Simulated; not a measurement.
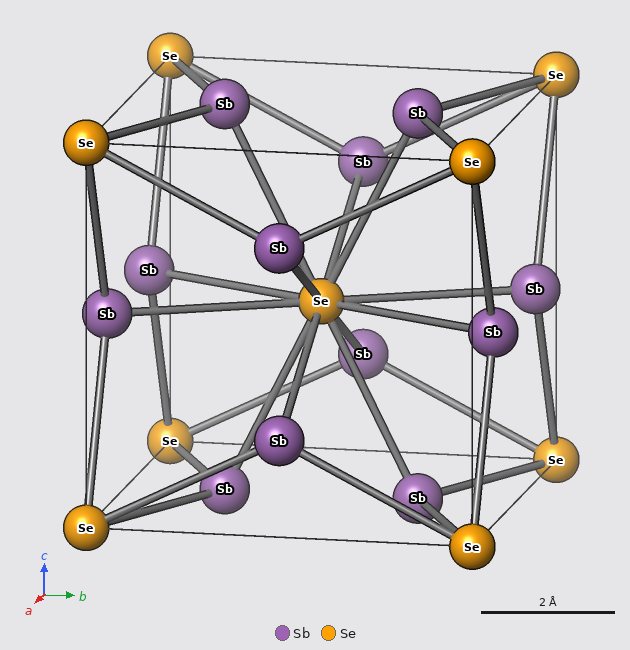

The crystal in a ball-and-stick representation, seen slightly off an axis. The box is the conventional unit cell; atoms on or close to its faces, edges and corners are drawn wherever they repeat. Cell: a = 5.96 Å, b = 5.96 Å, c = 5.96 Å, α = 90.00°, β = 90.00°, γ = 90.00°.

Starting structure: a structure type filled with these elements by a generator (whether the compound takes this form wasn't checked). Earlier steps of the study may have refined or changed the cell and positions. The program was used for an electronic-structure calculation on it.

Question: Characterise what is shown.

Answer: The solid is Sb₃Se. The symmetry is that of Pm-3n (No. 223), on a primitive cubic lattice. The structure type is Cr₃Si (A15) type. The cell has 8 atoms, namely 6 Sb, 2 Se.

Run with an electronic-structure code, DFT PBE, scalar-relativistic, plane waves, PAW and these settings: E_cut = 420 eV, the zone sampled with 6×6×6 points, Gaussian smearing of 0.1 eV, no spin polarisation.

Question: Does it come out as a metal, or with a gap?

Answer: No gap: in this calculation bands cross the Fermi level.

Question: Predict the Bader charges.

Answer: Sb +0.20 e; Se -0.59 e.

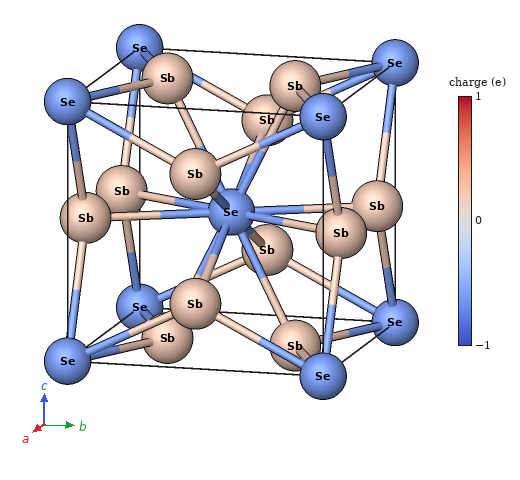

The atoms coloured by those charges. The run's cell of 8 atoms is drawn.

Question: Has the structure come to rest?

Answer: Yes. All forces vanish to within 0.01 eV/Å. The pressure is 0.0 GPa, close to zero.

Cost: the PBE single point behind this (8 atoms in its input) needed 2.7 min of wall time on one thread of Arm Neoverse V1, with a peak memory of 0.97 GiB. Command: `dft run input.yaml --threads 1 --pin off --max-ram 2560MiB --backend cpu --events-out ev --progress --plain --runs-dir out`. The host was shared, so the time is rough. The program was a development build.
